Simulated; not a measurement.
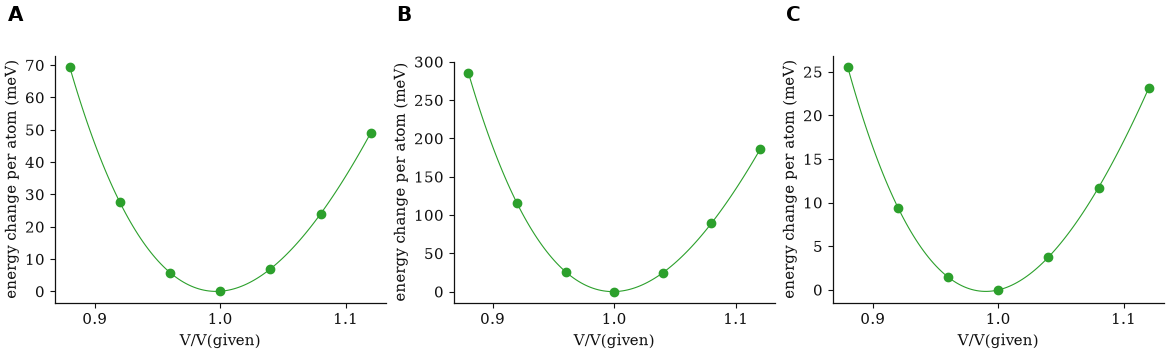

Each panel shows the energy change per atom against V/V(given) for one of these solids: Os, Im-3m (No. 229), 15.0 Å³/atom; Se, Fm-3m (No. 225), 21.0 Å³/atom; Yb, P6/mmm (No. 191), 38.8 Å³/atom.

Computed with an electronic-structure code: plane-wave DFT, scalar-relativistic PAW made under PBE with cores redone for the functional, no dispersion; the given relaxed cell is scaled uniformly, energy at zero smearing counts from the unscaled cell, pressure at the given Fermi-Dirac smearing is positive in compression. Level: RPBE, no spin polarisation.

**Which panel belongs to which solid?**

A is Se (energy change per atom from 0.00 meV to 69.35 meV, V0 20.95 Å³/atom, B0 61.1 GPa); B is Os (energy change per atom from 0 meV to 286 meV, V0 14.94 Å³/atom, B0 338 GPa); C is Yb (energy change per atom from 0.00 meV to 25.53 meV, V0 38.45 Å³/atom, B0 14 GPa).

Run times: 21 timed runs behind this (RPBE equation of state) needed 1.2 to 15 s of wall time each (median 3.5 s), on 2 threads of Arm Neoverse V1 (where recorded). Some hosts were shared, and the program was a development build.
